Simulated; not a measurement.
# VF2 (element-swapped structure): how the settings move a single-point run

Question: which choices in the input matter for VF2 (element-swapped structure)?

Computed with an electronic-structure code (reference: DFT PBEsol+U, plane waves, PAW, scalar-relativistic, collinear spin, unless a step's input says otherwise).

## Step 1: Starting point

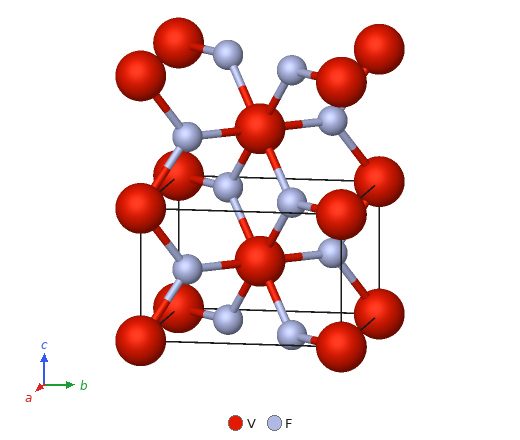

The starting structure, seen slightly off an axis (vanadium red, fluorine light blue). 1×1×2 cells are drawn. Atoms on the faces are drawn again on the opposite ones.

As a file:

```
CELL_PARAMETERS angstrom
4.96685 0.00000 0.00000
0.00000 4.96685 0.00000
0.00000 0.00000 3.26496
ATOMIC_POSITIONS crystal
V 0.00000 0.00000 0.00000
V 0.50000 0.50000 0.50000
F 0.30400 0.30400 0.00000
F 0.69600 0.69600 0.00000
F 0.80400 0.19600 0.50000
F 0.19600 0.80400 0.50000
```

## Step 2: Reference

File input.yaml:

```yaml
crystal:
  lattice:
    - [4.96684569, 0.0, 0.0]
    - [0.0, 4.96684569, 0.0]
    - [0.0, 0.0, 3.26496434]
  atoms:
    - { symbol: V, position: [0.0, 0.0, 0.0], spin: 2.3 }
    - { symbol: V, position: [0.5, 0.5, 0.5], spin: 2.3 }
    - { symbol: F, position: [0.304, 0.304, 0.0] }
    - { symbol: F, position: [0.696, 0.696, 0.0] }
    - { symbol: F, position: [0.804, 0.196, 0.5] }
    - { symbol: F, position: [0.196, 0.804, 0.5] }
kpoints:
  mp_grid: { grid: [4, 4, 6], shift: [0, 0, 0] }
magnetization:
  spin_polarized: true
scf:
  occupations: { method: gaussian, width: 0.0125 }
hamiltonian:
  pseudopotentials: { kind: paw }
  xc: pbesol
  hubbard:
    projectors: all-electron-ortho-atomic
    sites: [{ species: V, l: d, u_eff: 4.04 }]
basis:
  ecutwfc: 420
output:
  forces: true
  stress: true
  eigenvalues: true
  write_density: true
  write_potential: true
  elf: true
  volumetric_format: npy
```

Command:

```bash
$ dft run input.yaml --threads 1 --pin off --max-ram 2560MiB --backend cpu --events-out ev --progress --plain --runs-dir out
```

What it wrote, shortened:

```text
Warning: RAYON_NUM_THREADS=1 ignored (pool sized by the plan → 1); use --threads N
V: projections on atomic orbitals take those of the free atom [Ne] 3s2 3p6 3d3 4s2, of charge +0.00 (hamiltonian.pseudopotentials.projection_atoms); the dataset's partial waves leave at most 5.8e-7 of an orbital's norm unspanned inside its sphere
F: projections on atomic orbitals take those of the free atom [He] 2s2 2p5, of charge +0.00 (hamiltonian.pseudopotentials.projection_atoms); the dataset's partial waves leave at most 1.6e-8 of an orbital's norm unspanned inside its sphere
[...]
Pseudopotentials: kind: paw
Pseudopotential: V, paw, valence charge 13, recommended cutoff 420 eV (normal), V.paw
Pseudopotential: F, paw, valence charge 7, recommended cutoff 420 eV (normal), F.paw
Functional definition: PBEsol
[...]
Crystal: 6 atoms, lattice volume = 80.545 Å³
Basis set: ecut = 420 eV, 1575 PW (Γ), exchange–correlation on 72×72×48 points (8 copies of the dense FFT grid, shifted against one another)
Bands: 36, of which v1, the nominal top of the filled ones, is band 27 counted from 1 (26 counted from 0)
Symmetry: 16 space group operations
Space group: P42/mnm (ITA 136), of the structure as read, at distance tolerance 4.3e-5 Å
Magnetic group: BNS 136.495 (UNI 1155), of the structure as read, at distance tolerance 4.3e-5 Å
k-points: 24 of 96
[...]
Starting moments: Σ|m| = 4.6 μB on 2 of 6 sites
[...]
an SCF along what the orbitals of the run's state read of its open shells (or to have them read: on a GPU, or by another smearing), with 8 of the crystal's symmetry operations given up (36 k-points in place of 24), reached no lower state that the run goes on to. This is no proof of a minimum
SCF converged after 14 iterations
Magnetization: 6.0000 μB (30.0000 up, 24.0000 down)
Absolute magnetization: 6.0913 μB (∫|ρ↑−ρ↓|, with the PAW one-centre terms)
Spin contamination: 0.0091 ħ² per cell (⟨S²⟩ above its minimum at these occupations)
Per-site moments (μB) at R_I (Å): [(2.313555832689468, 0.8808322393413492), (2.313555832689465, 0.8808322393413492), (0.010479352573519155, 0.8808322393413492), (0.010479352573519203, 0.8808322393413492), (0.01047935257351939, 0.8808322393413492), (0.010479352573518933, 0.8808322393413492)]
Free energy (F): -8973.243350 eV
[...]
E sigma→0 (E₀):  -8973.243350 eV
Fermi energy:    7.621554 eV
[...]
--- Forces (eV/Å), atoms counted from 1 ---
  atom   1  V      0.00000000    -0.00000000     0.00000000
  atom   2  V      0.00000000     0.00000000     0.00000000
  atom   3  F      0.07133852     0.07133852     0.00000000
  atom   4  F     -0.07133852    -0.07133852     0.00000000
  atom   5  F      0.07133852    -0.07133852     0.00000000
  atom   6  F     -0.07133852     0.07133852     0.00000000
[...]
--- Stress (GPa, compression-positive) ---
       -5.245636       0.000000       0.000000
        0.000000      -5.245636       0.000000
        0.000000       0.000000      -4.095795
  P = ⅓ Tr σ = -4.8624 GPa (-48.624 kbar)
--- Band table (eV; the first three rows and the last of 48) ---
[...]
Occupation matrices written to <dir>
```

It took 22 s on 1 thread of Intel Xeon Platinum 8259CL at 2.50GHz (Skylake/Cascade Lake), shared host; peak memory 0.86 GiB.

## Step 3: Again, with mp_grid.grid [3, 3, 4]

input.yaml: that of step 2 with these lines changed.

```diff
@@ -13,3 +13,3 @@
 kpoints:
-  mp_grid: { grid: [4, 4, 6], shift: [0, 0, 0] }
+  mp_grid: { grid: [3, 3, 4], shift: [0, 0, 0] }
 magnetization:
```

Command:

```bash
$ dft run input.yaml --threads 1 --pin off --max-ram 2560MiB --backend cpu --events-out ev --progress --plain --runs-dir out
```

What it wrote, shortened:

```text
Warning: RAYON_NUM_THREADS=1 ignored (pool sized by the plan → 1); use --threads N
V: projections on atomic orbitals take those of the free atom [Ne] 3s2 3p6 3d3 4s2, of charge +0.00 (hamiltonian.pseudopotentials.projection_atoms); the dataset's partial waves leave at most 5.8e-7 of an orbital's norm unspanned inside its sphere
F: projections on atomic orbitals take those of the free atom [He] 2s2 2p5, of charge +0.00 (hamiltonian.pseudopotentials.projection_atoms); the dataset's partial waves leave at most 1.6e-8 of an orbital's norm unspanned inside its sphere
[...]
Pseudopotentials: kind: paw
Pseudopotential: V, paw, valence charge 13, recommended cutoff 420 eV (normal), V.paw
Pseudopotential: F, paw, valence charge 7, recommended cutoff 420 eV (normal), F.paw
Functional definition: PBEsol
[...]
Crystal: 6 atoms, lattice volume = 80.545 Å³
[...]
Per-site moments (μB) at R_I (Å): [(2.313575457801715, 0.8808322393413492), (2.313575457801718, 0.8808322393413492), (0.010478143849629905, 0.8808322393413492), (0.010478143849629726, 0.8808322393413492), (0.010478143849629869, 0.8808322393413492), (0.010478143849629508, 0.8808322393413492)]
Free energy (F): -8973.242860 eV
[...]
E sigma→0 (E₀):  -8973.242860 eV
Fermi energy:    7.621506 eV
[...]
--- Forces (eV/Å), atoms counted from 1 ---
  atom   1  V      0.00000000    -0.00000000     0.00000000
  atom   2  V      0.00000000     0.00000000     0.00000000
  atom   3  F      0.07170607     0.07170607     0.00000000
  atom   4  F     -0.07170607    -0.07170607     0.00000000
  atom   5  F      0.07170607    -0.07170607     0.00000000
  atom   6  F     -0.07170607     0.07170607     0.00000000
[...]
--- Stress (GPa, compression-positive) ---
       -5.248337       0.000000       0.000000
        0.000000      -5.248337       0.000000
        0.000000       0.000000      -4.086861
  P = ⅓ Tr σ = -4.8612 GPa (-48.612 kbar)
--- Band table (eV; the first three rows and the last of 18) ---
[...]
Occupation matrices written to <dir>
```

It took 10 s on 1 thread of Intel Xeon Platinum 8259CL at 2.50GHz (Skylake/Cascade Lake), shared host; peak memory 0.65 GiB.

Changing the k-point mesh leaves the energy as it was (+0.1 meV/atom). Cost: 15 SCF cycles against 14, 10 s against 22 s.

## Step 4: Again, with symmetry.detect false, ecutrho_ratio 9

input.yaml: that of step 2 with these lines changed.

```diff
@@ -12,2 +12,3 @@
     - { symbol: F, position: [0.196, 0.804, 0.5] }
+  symmetry: { detect: false }
 kpoints:
@@ -26,2 +27,3 @@
   ecutwfc: 420
+  ecutrho_ratio: 9
 output:
```

Command:

```bash
$ dft run input.yaml --threads 1 --pin off --max-ram 2560MiB --backend cpu --events-out ev --progress --plain --runs-dir out
```

What it wrote, shortened:

```text
Warning: RAYON_NUM_THREADS=1 ignored (pool sized by the plan → 1); use --threads N
V: projections on atomic orbitals take those of the free atom [Ne] 3s2 3p6 3d3 4s2, of charge +0.00 (hamiltonian.pseudopotentials.projection_atoms); the dataset's partial waves leave at most 5.8e-7 of an orbital's norm unspanned inside its sphere
F: projections on atomic orbitals take those of the free atom [He] 2s2 2p5, of charge +0.00 (hamiltonian.pseudopotentials.projection_atoms); the dataset's partial waves leave at most 1.6e-8 of an orbital's norm unspanned inside its sphere
[...]
Pseudopotentials: kind: paw
Pseudopotential: V, paw, valence charge 13, recommended cutoff 420 eV (normal), V.paw
Pseudopotential: F, paw, valence charge 7, recommended cutoff 420 eV (normal), F.paw
Functional definition: PBEsol
[...]
Crystal: 6 atoms, lattice volume = 80.545 Å³
[...]
Free energy (F): -8973.243358 eV
[...]
E sigma→0 (E₀):  -8973.243358 eV
Fermi energy:    7.621553 eV
[...]
--- Forces (eV/Å), atoms counted from 1 ---
  atom   1  V     -0.00000006    -0.00000003     0.00000001
  atom   2  V      0.00000001    -0.00000007    -0.00000004
  atom   3  F      0.07133783     0.07133967     0.00000085
  atom   4  F     -0.07133785    -0.07133965    -0.00000086
  atom   5  F      0.07133775    -0.07134004    -0.00000053
  atom   6  F     -0.07133776     0.07134003     0.00000053
[...]
--- Stress (GPa, compression-positive) ---
       -5.245691       0.000001      -0.000002
        0.000000      -5.245690       0.000001
       -0.000000       0.000002      -4.095874
  P = ⅓ Tr σ = -4.8624 GPa (-48.624 kbar)
--- Band table (eV; the first three rows and the last of 104) ---
[...]
Occupation matrices written to <dir>
```

Wall time 51 s (1 thread of Intel Xeon Platinum 8259CL at 2.50GHz (Skylake/Cascade Lake), shared host); peak memory 0.82 GiB.

Changing the use of symmetry and numerical grids hardly moves the energy: 0.0 meV/atom. Cost: the same number of cycles, 51 s against 22 s.

## Step 5: Variant: mp_grid.grid [2, 2, 3], occupations.method methfessel_paxton, occupations.width 0.025

input.yaml: that of step 2 with these lines changed.

```diff
@@ -13,3 +13,3 @@
 kpoints:
-  mp_grid: { grid: [4, 4, 6], shift: [0, 0, 0] }
+  mp_grid: { grid: [2, 2, 3], shift: [0, 0, 0] }
 magnetization:
@@ -17,3 +17,3 @@
 scf:
-  occupations: { method: gaussian, width: 0.0125 }
+  occupations: { method: methfessel_paxton, width: 0.025 }
 hamiltonian:
```

Command:

```bash
$ dft run input.yaml --threads 1 --pin off --max-ram 2560MiB --backend cpu --events-out ev --progress --plain --runs-dir out
```

What it wrote, shortened:

```text
Warning: RAYON_NUM_THREADS=1 ignored (pool sized by the plan → 1); use --threads N
V: projections on atomic orbitals take those of the free atom [Ne] 3s2 3p6 3d3 4s2, of charge +0.00 (hamiltonian.pseudopotentials.projection_atoms); the dataset's partial waves leave at most 5.8e-7 of an orbital's norm unspanned inside its sphere
F: projections on atomic orbitals take those of the free atom [He] 2s2 2p5, of charge +0.00 (hamiltonian.pseudopotentials.projection_atoms); the dataset's partial waves leave at most 1.6e-8 of an orbital's norm unspanned inside its sphere
[...]
Pseudopotentials: kind: paw
Pseudopotential: V, paw, valence charge 13, recommended cutoff 420 eV (normal), V.paw
Pseudopotential: F, paw, valence charge 7, recommended cutoff 420 eV (normal), F.paw
Functional definition: PBEsol
[...]
Crystal: 6 atoms, lattice volume = 80.545 Å³
[...]
Free energy (F): -8973.240869 eV
[...]
E sigma→0 (E₀):  -8973.240869 eV
Fermi energy:    7.622049 eV
Step filling:    the computed levels leave a gap of 2.2646 eV = 90.6 smearing widths at the electron count; against every level under it full and every level over it empty, smearing changes F+E_penalty+E_count by +0.00e0 meV and its σ→0 estimate by +0.00e0 meV
[...]
--- Forces (eV/Å), atoms counted from 1 ---
  atom   1  V      0.00000000    -0.00000000     0.00000000
  atom   2  V      0.00000000     0.00000000     0.00000000
  atom   3  F      0.07038746     0.07038746     0.00000000
  atom   4  F     -0.07038746    -0.07038746     0.00000000
  atom   5  F      0.07038746    -0.07038746     0.00000000
  atom   6  F     -0.07038746     0.07038746     0.00000000
[...]
--- Stress (GPa, compression-positive) ---
       -5.242283       0.000000       0.000000
        0.000000      -5.242283       0.000000
        0.000000       0.000000      -4.094155
  P = ⅓ Tr σ = -4.8596 GPa (-48.596 kbar)
--- Band table (eV; the first three rows and the last of 12) ---
[...]
Occupation matrices written to <dir>
```

It took 6.4 s on 1 thread of Intel Xeon Platinum 8259CL at 2.50GHz (Skylake/Cascade Lake), shared host; peak memory 0.58 GiB.

Changing the k-point mesh and smearing hardly moves the energy: +0.4 meV/atom. Cost: 18 SCF cycles against 14, 6.4 s against 22 s.

## Step 6: Changing settings: ecutrho_ratio 12

input.yaml: that of step 2 with these lines changed.

```diff
@@ -26,2 +26,3 @@
   ecutwfc: 420
+  ecutrho_ratio: 12
 output:
@@ -30,5 +31 @@
   eigenvalues: true
-  write_density: true
-  write_potential: true
-  elf: true
-  volumetric_format: npy
```

Command:

```bash
$ dft run input.yaml --threads 1 --pin off --max-ram 2560MiB --backend cpu --events-out ev --progress --plain --runs-dir out
```

What it wrote, shortened:

```text
Warning: RAYON_NUM_THREADS=1 ignored (pool sized by the plan → 1); use --threads N
V: projections on atomic orbitals take those of the free atom [Ne] 3s2 3p6 3d3 4s2, of charge +0.00 (hamiltonian.pseudopotentials.projection_atoms); the dataset's partial waves leave at most 5.8e-7 of an orbital's norm unspanned inside its sphere
F: projections on atomic orbitals take those of the free atom [He] 2s2 2p5, of charge +0.00 (hamiltonian.pseudopotentials.projection_atoms); the dataset's partial waves leave at most 1.6e-8 of an orbital's norm unspanned inside its sphere
[...]
Pseudopotentials: kind: paw
Pseudopotential: V, paw, valence charge 13, recommended cutoff 420 eV (normal), V.paw
Pseudopotential: F, paw, valence charge 7, recommended cutoff 420 eV (normal), F.paw
Functional definition: PBEsol
[...]
Crystal: 6 atoms, lattice volume = 80.545 Å³
[...]
Per-site moments (μB) at R_I (Å): [(2.313521427070626, 0.8808322393413492), (2.3135214270706266, 0.8808322393413492), (0.010474181628411156, 0.8808322393413492), (0.010474181628411199, 0.8808322393413492), (0.010474181628411478, 0.8808322393413492), (0.010474181628411247, 0.8808322393413492)]
Free energy (F): -8973.243356 eV
[...]
E sigma→0 (E₀):  -8973.243356 eV
Fermi energy:    7.621553 eV
[...]
--- Forces (eV/Å), atoms counted from 1 ---
  atom   1  V      0.00000000    -0.00000000     0.00000000
  atom   2  V      0.00000000     0.00000000     0.00000000
  atom   3  F      0.07133861     0.07133861     0.00000000
  atom   4  F     -0.07133861    -0.07133861     0.00000000
  atom   5  F      0.07133861    -0.07133861     0.00000000
  atom   6  F     -0.07133861     0.07133861     0.00000000
[...]
--- Stress (GPa, compression-positive) ---
       -5.245674       0.000000       0.000000
        0.000000      -5.245674       0.000000
        0.000000       0.000000      -4.095859
  P = ⅓ Tr σ = -4.8624 GPa (-48.624 kbar)
--- Band table (eV; the first three rows and the last of 48) ---
[...]
Occupation matrices written to <dir>
```

Run time: 23 s. Hardware: 1 thread of Intel Xeon Platinum 8259CL at 2.50GHz (Skylake/Cascade Lake), shared host; peak memory 0.97 GiB.

Changing the numerical grids hardly moves the energy: 0.0 meV/atom.

## Step 7: All runs together

| run | ending | energy change | pressure (GPa) | gap (eV) | abs. moment (μB) | force (eV/Å) | cycles | time |
| --- | --- | --- | --- | --- | --- | --- | --- | --- |
| reference | converged | 0 | -4.9 | 2.26 | 6.09 | 0.10 | 14 | 22 s (other work) |
| 1: mp_grid.grid [3, 3, 4] | converged | +0.1 meV/atom | -4.9 | 2.26 | 6.09 | 0.10 | 15 | 10 s |
| 2: symmetry.detect false, ecutrho_ratio 9 | converged | 0.0 meV/atom | -4.9 | 2.26 | 6.09 | 0.10 | 14 | 51 s |
| 3: mp_grid.grid [2, 2, 3], occupations.method methfessel_paxton, occupations.width 0.025 | converged | +0.4 meV/atom (σ→0) | -4.9 | 2.26 | 6.09 | 0.10 | 18 | 6.4 s |
| 4: ecutrho_ratio 12 | converged | 0.0 meV/atom | -4.9 | 2.26 | 6.09 | 0.10 | 14 | 23 s |

Times don't compare one to one where runs were asked for different outputs or read a saved state (see the inputs); cycles count all SCF loops of a run, searches for a lower state included, where those made up much of it.

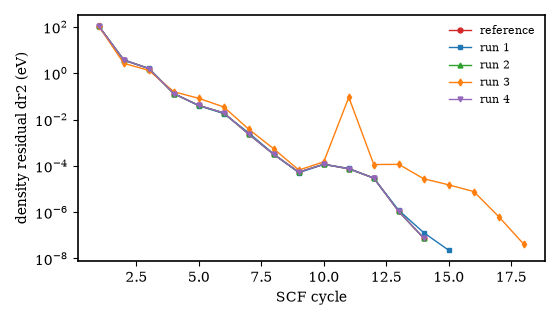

Residual by cycle in the longest SCF loop of each run; runs are numbered as in the table.

Among the runs that keep the physical model, «mp_grid.grid [2, 2, 3], occupations.method methfessel_paxton, occupations.width 0.025» moves the energy most (+0.4 meV/atom). Of the variants on the same hardware and with the same outputs the dearest is «symmetry.detect false, ecutrho_ratio 9» (51 s), the cheapest «mp_grid.grid [2, 2, 3], occupations.method methfessel_paxton, occupations.width 0.025» (6.4 s), on a shared host.

The reference has limits of its own: its magnetic state comes from one start and may not be the lowest; the structure is made up and not relaxed.
